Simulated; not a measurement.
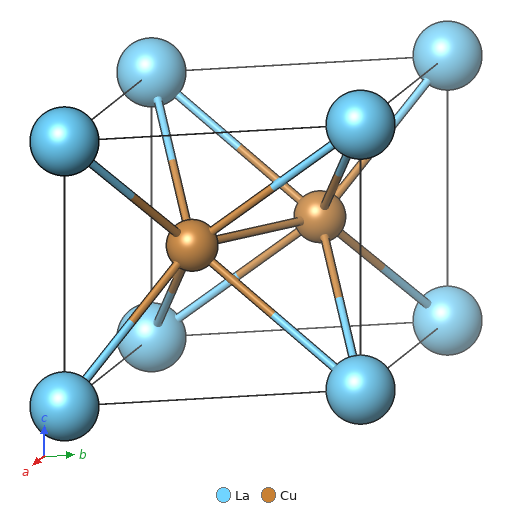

System: LaCu₂, space group P6/mmm (No. 191) (cell built by us, not taken from a database). The picture shows the conventional cell.

Structure:
```
CELL_PARAMETERS angstrom
4.25045 0.00000 0.00000
-2.12523 3.68100 0.00000
0.00000 0.00000 3.80866
ATOMIC_POSITIONS crystal
La 0.00000 0.00000 0.00000
Cu 0.33333 0.66667 0.50000
Cu 0.66667 0.33333 0.50000
```

Calculation: plane-wave density functional theory, PAW datasets, Methfessel-Paxton smearing 0.2 eV: resistivity and Hall coefficient from the Boltzmann equation with scattering by harmonic phonons alone, displaced supercell. Level: PBEsol, no spin polarisation.

| setting | value |
| --- | --- |
| PAW set | soft_2 |
| wave cutoff | 420 eV |
| k mesh | 10×10×10 |
| supercell | (2, 2, 2) |
| fine mesh | 20×20×20 |

Describe the result: the resistivity xx against temperature. The temperature takes the values 50, 100, 200, 300, 500 K.

The resistivity xx rises from 1.5 μΩ·cm at temperature 50 K to 26.7 μΩ·cm at 500 K. The transport lambda xx is 0.398. The transport lambda zz is 0.408. The plasma energy xx is 5.54 eV. The plasma energy zz is 4.32 eV.

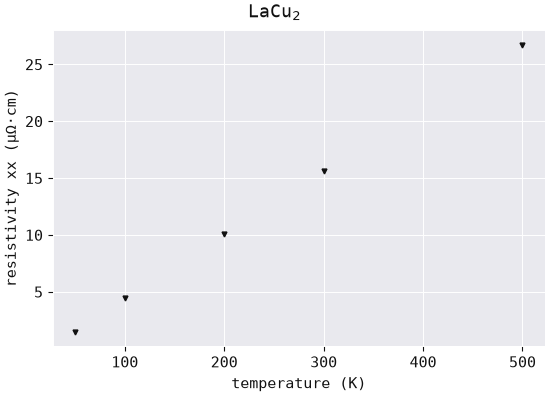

Keep in mind: no spin-orbit coupling, which matters for these elements; not converged in the fine mesh; small supercell, couplings not converged in it.

Run time: the PBEsol phonon run behind this took 5 min of wall time on 8 threads of AMD EPYC 7R43 (Zen 3), with a peak memory of 6.7 GiB. Command: `dft run input.yaml --threads 8 --pin off --max-ram 15360MiB --backend cpu --events-out ev --progress --plain --runs-dir out`. The host was shared with other jobs. The program was a development build.
